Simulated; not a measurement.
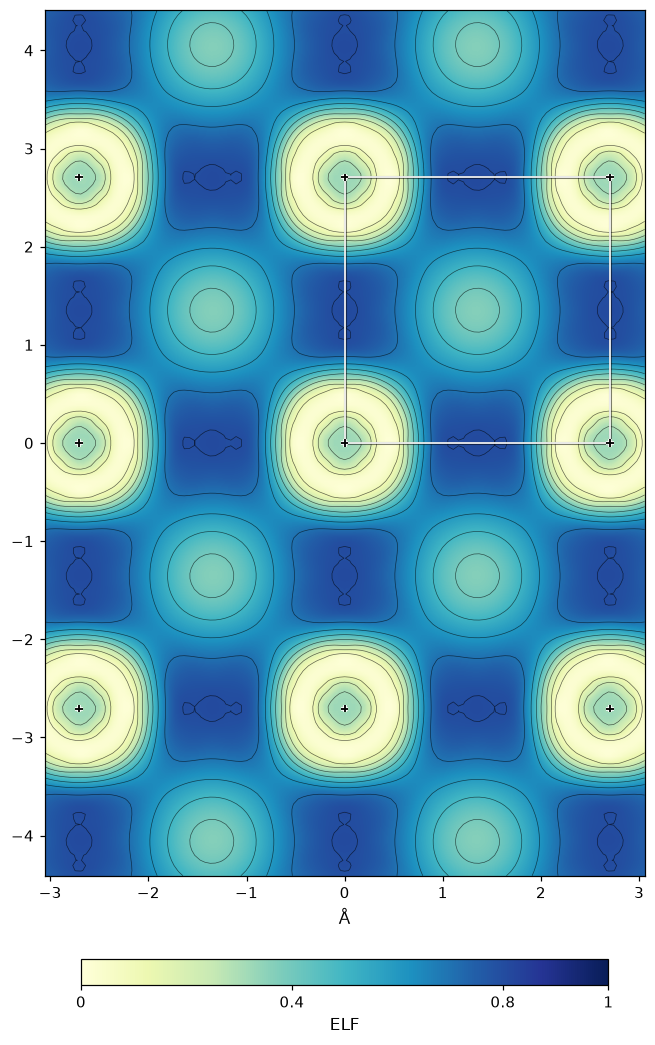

The ELF on a plane through atoms (crosses mark nuclei in the plane).

Computed with an electronic-structure code, DFT, r2SCAN, plane waves (500 eV) with PAW, scalar-relativistic.

Candidates:
A. Al, a = 2.71 Å, b = 2.71 Å, c = 2.71 Å, α = 90.00°, β = 90.00°, γ = 90.00°. Space group Pm-3m; set up as Al, simple cubic; a generated structure, not necessarily the stable one; a base cell at its own volume; computed without spin polarisation.
B. Na, a = 3.81 Å, b = 3.81 Å, c = 6.23 Å, α = 90.00°, β = 90.00°, γ = 120.00°. Space group P6₃/mmc; set up as Na, hcp; a generated structure, not necessarily the stable one; changed on purpose from its base cell (volume × 1.04).
C. Ir, a = 2.55 Å, b = 6.29 Å, c = 3.41 Å, α = 90.00°, β = 90.00°, γ = 90.00°. Space group Cmcm; set up as Ir, beta-Sn type; a generated structure, not necessarily the stable one; changed on purpose from its base cell (volume × 0.88); computed pressure about 55 GPa in this cell; computed without spin polarisation.

Which system is this?

Candidate A: Al on the (010) plane of the conventional cell, which holds Al. Al–Al (2.71 Å): the ELF peaks at about 0.80 between the atoms.

Cost: 3 timed runs behind this (r2SCAN equation of state) took 2.4 to 67 s of wall time each, on one thread of Intel Xeon Platinum 8259CL (Skylake/Cascade Lake). Launch command: `dft run input.yaml --threads 1 --pin off --max-ram 3584MiB --backend cpu --events-out ev --progress --plain --runs-dir out`. The hosts were shared, so the times are rough. The program was a development build.
